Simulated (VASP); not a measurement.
W (slab)

```xyz
10
Lattice="3.1840 0.0000 0.0000 0.0000 3.1840 0.0000 0.0000 0.0000 29.3280" Properties=species:S:1:pos:R:3 pbc="T T T"
W     0.0000    1.5920    7.6564
W     1.5920    0.0000    9.0662
W     0.0000    1.5920   10.6962
W     1.5920    0.0000   12.2767
W     0.0000    1.5920   13.8736
W     1.5920    0.0000   15.4544
W     0.0000    1.5920   17.0513
W     1.5920    0.0000   18.6318
W     0.0000    1.5920   20.2618
W     1.5920    0.0000   21.6716
```

Theory: Kohn-Sham DFT of a periodic cell, PBE, VASP PAW PBE potentials, recommended (VASP).

Core electrons are frozen (PAW), and the valence fields are smoothed inside the atomic spheres.

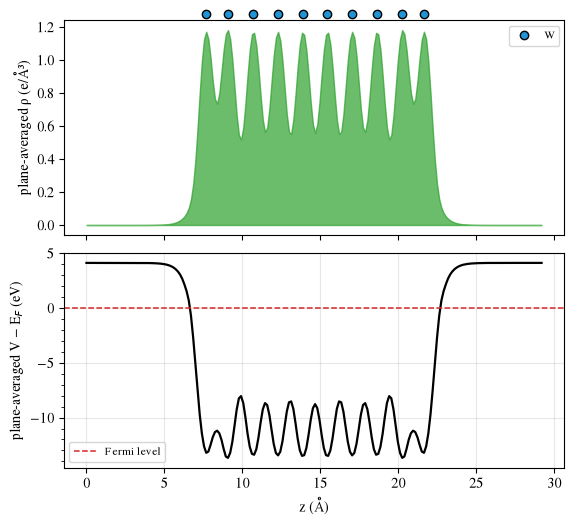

Figure 1. Plane average of the electrostatic potential energy of an electron and of the valence electron density across the slab. Circles mark the heights of the atoms.

**How far above the Fermi level of the calculation is the vacuum level?**

4.1 eV.

**How thick is the slab, and how wide the vacuum?**

The outermost nuclei are 14.0 Å apart, in 10 atomic planes; the rest of the cell's height, 15.3 Å, is vacuum.

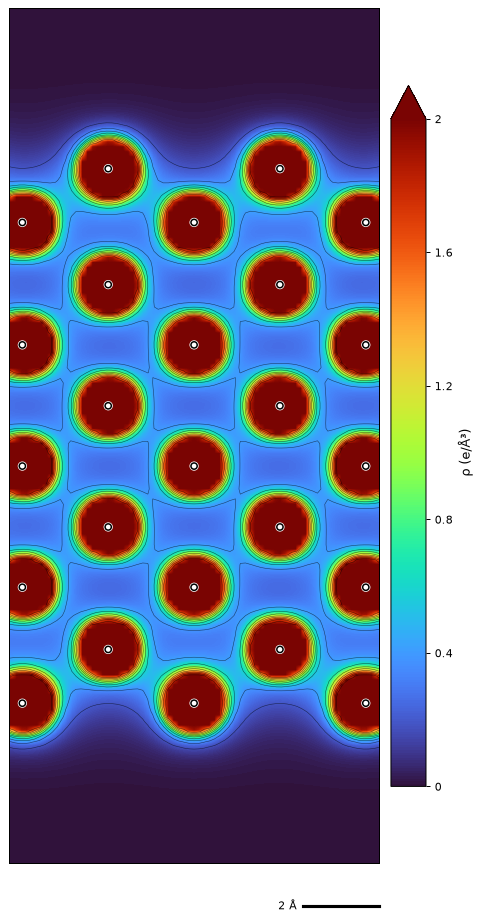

Figure 2. Valence charge density (pseudo) on the (11̄0) plane of the calculation cell, a cut from vacuum to vacuum. Circles mark the nuclei in the plane (W).

**What does the map show?**

- The section cuts through W sites.
- W–W (2.66 Å): the density is about 0.5 e/Å³ at the midpoint.
- W–W (2.75 Å): the density is about 0.41 e/Å³ at the midpoint.
- W–W (3.04 Å): ρ is about 0.31 e/Å³ halfway.
- The density dies away to nearly zero in the vacuum.

The VASP run behind this needed 2.7 min (wall time) on 8 MPI ranks of Intel Xeon 6975P-C (Granite Rapids). Command: `mpirun -np 8 vasp_std > vasp.out`. The host was shared with other jobs.
